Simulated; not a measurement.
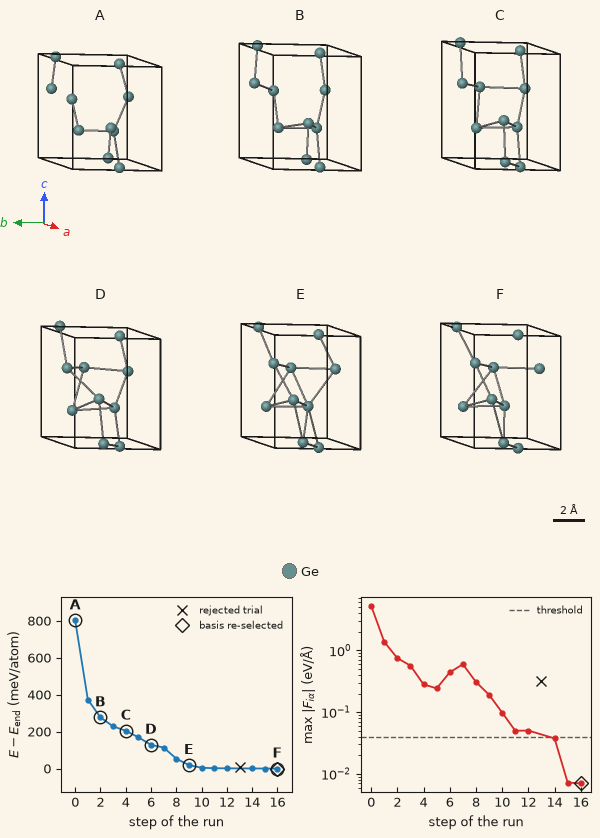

Frames of a relaxation of a crystal of Ge (a generated structure, set up in P3_112) (coarse preliminary run), marked on the history of the run. Style: ball-and-stick. Shown: the cell of the calculation, from a free direction.

Computed with DFT PBE, scalar-relativistic, plane waves, PAW. Set-up: plane-wave cutoff 420 eV; k-point mesh 3 × 3 × 4; occupations gaussian; smearing width 0.1 eV; no spin polarisation; cell and atoms relaxed; force threshold 0.04 eV/Å; at most 70 steps.

> Describe the path.

The energy falls by 802 meV per atom in 14 accepted moves (16 points after the start). The largest force component goes from 5.3 to 0.007 eV/Å. Pressure: 22.82 GPa at the start and 0.09 GPa at the end. The line search rejected the trial step at point 13 of the run, counted from 0. At 1 point the geometry stayed and the basis and grid were re-selected for the new cell (energy shift of 0.5 meV per atom at most each time). The largest moves relative to the cell, 1.49 Å, are those of Ge atoms. The drawn cell changes as follows: a = b 5.788 → 5.636 Å (−2.6 %), c 6.789 → 7.404 Å (+9.1 %); the volume changes by +3.4 %. Near-neighbour distances that change, for instance: Ge–Ge 4.607 → 2.579 Å, Ge–Ge 2.076 → 3.261 Å, Ge–Ge 2.460 → 3.360 Å, Ge–Ge 3.472 → 2.633 Å. New near contacts form: Ge–Ge (4.61 → 2.58 Å). Among the angles between lasting bonds that change: Ge–Ge–Ge 96.3° → 69.7°, Ge–Ge–Ge 137.2° → 124.7°. The space group stays P3_112 (No. 151). Energy changes below include the shifts from bases selected anew. From step 0 to 2: Ge atoms move most (0.23 Å), volume +8.2 %, energy −525 meV per atom. From step 2 to 4: Ge atoms move most (0.38 Å), volume −4.5 %, energy −72.2 meV per atom. From step 4 to 6: Ge atoms move most (0.37 Å), volume −3.7 %, energy −76.4 meV per atom. From step 6 to 9: Ge atoms move most (0.52 Å), volume +2.4 %, energy −110 meV per atom. From step 9 to 16: Ge atoms move most (0.28 Å), volume +1.6 %, energy −19.0 meV per atom.

```csv
step,"E − E(0), meV/atom","largest force component, eV/Å","pressure, GPa","volume, Å³/atom",note
0,0.00,5.3318,22.82,21.882,
1,-428.33,1.3805,7.94,24.110,
2,-524.88,0.7520,3.31,23.671,
3,-573.53,0.5678,0.22,23.070,
4,-597.08,0.2824,-0.83,22.609,
5,-632.73,0.2428,-1.19,22.263,
6,-673.47,0.4414,-0.42,21.773,
7,-688.31,0.5991,1.71,21.364,
8,-748.48,0.3086,0.34,21.861,
9,-783.27,0.1916,-0.51,22.285,
10,-797.50,0.0985,-0.28,22.495,
11,-800.06,0.0499,-0.07,22.636,
12,-800.66,0.0504,-0.41,22.790,
13,-791.67,0.3244,-0.53,22.997,rejected
14,-801.34,0.0376,0.11,22.601,
15,-801.68,0.0072,0.04,22.631,
16,-802.22,0.0070,0.09,22.631,"same geometry, new basis"
```

The PBE cell relaxation behind this (9 atoms in its input) took 2 min of wall time on one thread of Intel Xeon 6975P-C (Granite Rapids), with a peak memory of 0.58 GiB. Command: `dft run input.yaml --threads 1 --pin off --max-ram 2560MiB --backend cpu --events-out ev --progress --plain --runs-dir out`. The host was shared, so the time is rough. The program was a development build.
